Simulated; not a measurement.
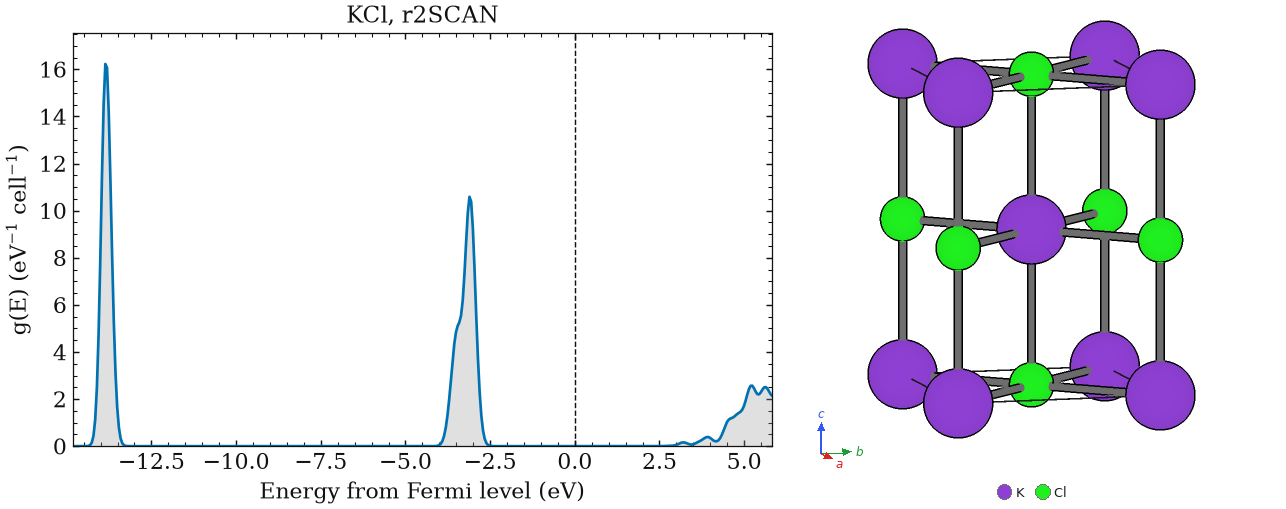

Density of states, beside the structure. Energies are counted from the Fermi level, put mid-gap where there is a gap. The curve is built from the levels of the k mesh with Gaussians 0.3 eV wide, which also blur the band edges.

This input was run:

```
crystal:
  lattice:
    - [0.0, 3.1448483221, 3.1448483221]
    - [3.3275640096, 0.0, 3.1448483221]
    - [3.3275640096, 3.1448483221, 0.0]
  atoms:
    - { symbol: K, position: [0.0, 0.0, 0.0] }
    - { symbol: Cl, position: [0.5, 0.5, 0.5] }
kpoints:
  mp_grid: { grid: [8, 8, 8] }
  band_path:
    path:
      - [0.0, 0.0, 0.0]
      - [0.5, 0.0, 0.5]
      - [0.625, 0.25, 0.625]
      - [0.375, 0.375, 0.75]
      - [0.5, 0.5, 0.5]
      - [0.5, 0.25, 0.75]
    npoints: 1
hamiltonian:
  xc: r2scan
scf:
  occupations: { method: fixed }
  n_extra_bands: 4
output:
  forces: true
  stress: true
  eigenvalues: true
  write_density: true
  write_potential: true
  elf: true
  volumetric_format: npy
```

Run as:
```bash
dft run input.yaml --threads 4 --pin off --max-ram 3686MiB --backend cpu --events-out ev --progress --plain --runs-dir out
```

### Is there a gap at the Fermi level, and how wide?

There is a gap; over the k points computed it is 5.62 eV (direct among those points).

### Where is the tallest peak of the filled states in the window?

Within the window shown, the tallest peak of the filled states lies 11.0 eV under the valence-band top, at about 16 states per eV and cell.

### How wide is the upper valence band?

The upper group of valence states starts about 1.0 eV under the valence-band top (which lies at −2.8 eV on this axis), with a gap beneath it; it holds about 6 electrons a cell.

The r2SCAN single point behind this (2 atoms in its input) needed 5 s (wall time) on 4 threads of Arm Neoverse N1. The host was shared with other jobs. The program was a development build.
